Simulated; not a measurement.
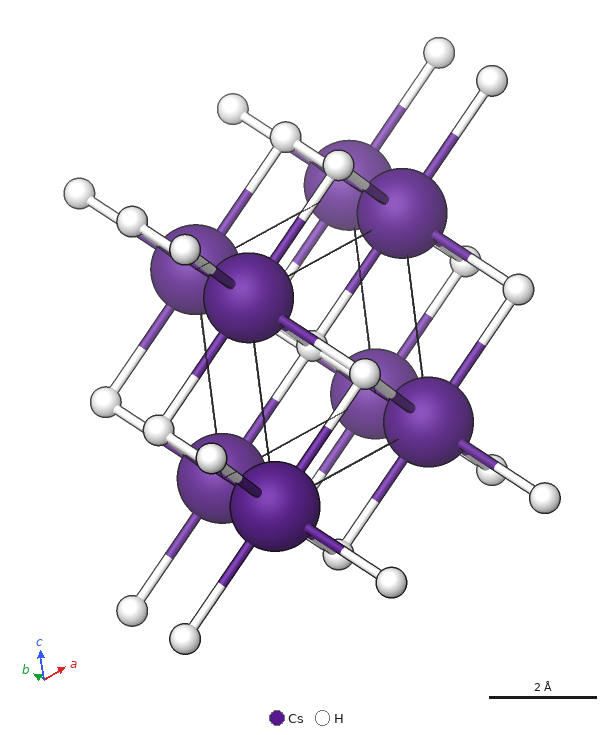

A ball-and-stick rendering, viewed slightly off an axis. The lines enclose the simulation cell; boundary atoms appear with their images. Periodic images bonded to atoms of the box are shown as well, in fainter colours.

```xyz
2
Lattice="0.0000 3.0066 3.0066 3.0066 0.0000 3.0066 3.0066 3.0066 0.0000" Properties=species:S:1:pos:R:3 pbc="T T T"
Cs    0.0000    0.0000    0.0000
H     3.0066    3.0066    3.0066
```

The numbers come from DFT, PAW plane waves, PBE, using plane waves up to 420 eV, a 7×7×7 sampling of the Brillouin zone, Fermi-Dirac smearing of 0.1 eV, no spin polarisation.

Q: How are the electrons shared out in a Bader analysis?

A: Cs +0.72 e; H -0.72 e.

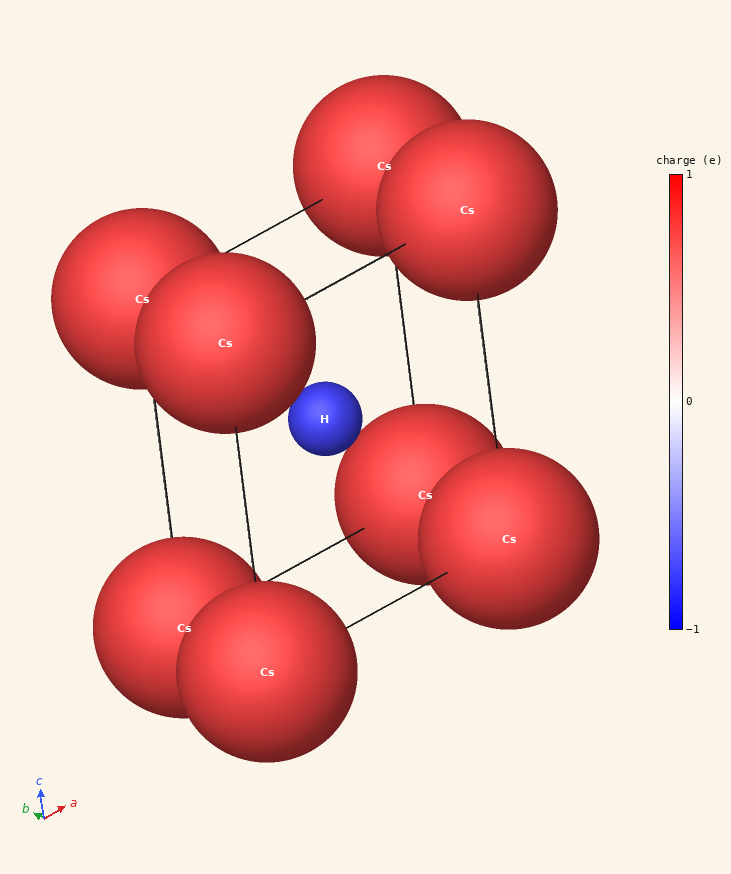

The atoms coloured by those charges.

About the cell: it is a generated cell, made by putting these elements into a known structure type (the compound may or may not exist in this form), and it is unrelaxed. The program was used for an electronic-structure calculation on it.

Cost: the run behind this (2 atoms in its input) took 11 s of wall time on one thread (processor not recorded). The program was a development build.
